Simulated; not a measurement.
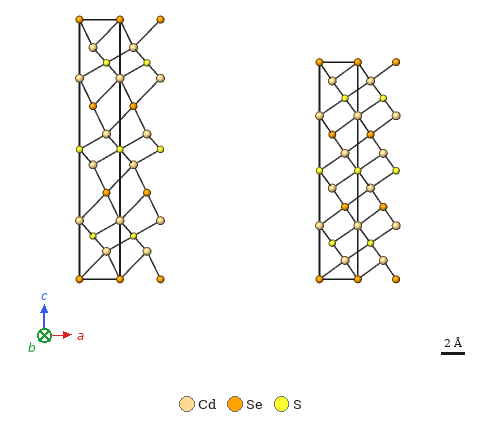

Two geometries of solid Cd2SeS (built on the Ca2BrN-166 type type), drawn at one scale. One is the start of a relaxation, the other its converged end. A ball-and-stick model of the conventional cell (3 times the calculation's cell), repeated 2 × 1 × 1 with one cell outlined, seen along the b axis. Lengths and directions refer to the drawn axes.

The calculation used DFT, PBEsol, plane waves, PAW. Set-up: plane-wave cutoff 420 eV; k-point mesh 6 × 6 × 6; occupations fermi dirac; smearing width 0.03 eV; no spin polarisation; cell and atoms relaxed; force threshold 0.01 eV/Å; at most 120 steps.

Which one is relaxed?

The right one is the relaxed one. The largest moves relative to the cell, 0.40 Å, are those of Cd atoms. Se and S stay in place. Cell: a = b 4.121 → 3.897 Å (−5.4 %), c 22.870 → 19.122 Å (−16.4 %). Volume −25.2 %. Some distances before and after: Cd–Se 3.421 → 2.794 Å, Cd–S 2.737 → 2.721 Å. Among the angles between lasting bonds that change: S–Cd–S 97.7° → 91.5°, Cd–S–Cd 82.3° → 88.5°, Cd–S–Cd 97.7° → 91.5°. The space group stays R-3m (No. 166). Over 6 accepted moves (7 points after the start) the energy falls by 534 meV per atom. Largest force component: 1.4 eV/Å at the start, 0.00027 eV/Å at the end. Pressure: −7.61 GPa at the start and −0.01 GPa at the end. The SCF was repeated once at an unchanged geometry on a basis and grid sized afresh for the cell, which shifted the energy by 0.8 meV per atom at most. Cost: 79 s on 2 threads of AMD EPYC (Zen 3), with other jobs on the host, peak memory 0.48 GiB.
